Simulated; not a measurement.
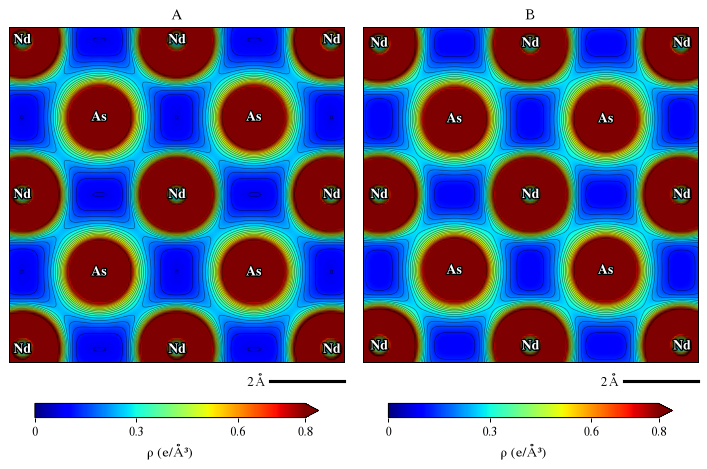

NdAs. The valence pseudo-density of two cells that differ in size, on the (101) plane of each (indices in the axes of the calculation cell), at one length scale and on one colour scale: A has 25.7 Å³ an atom and B 24.1.

Space group Fm-3m; a generated structure, not necessarily the stable one; computed without spin polarisation; no Hubbard U on the f states and no spin–orbit coupling.

All numbers below come from DFT PBE, scalar-relativistic, plane waves, PAW; 4f electrons in the core of a trivalent norm-conserving potential.

What changes from the larger cell to the smaller?

From the larger cell to the smaller, the shortest Nd–As contact goes from 2.95 to 2.89 Å, and the density at its midpoint from 0.25 to 0.27 e/Å³; the pressure goes from 5.0 to 12 GPa.

Of two timed runs behind this (PBE single point; inputs of 2 atoms), the shorter needed 10 s of wall time and the longer 11 s, on one thread of Arm Neoverse V2. The hosts were shared, and the program was a development build.
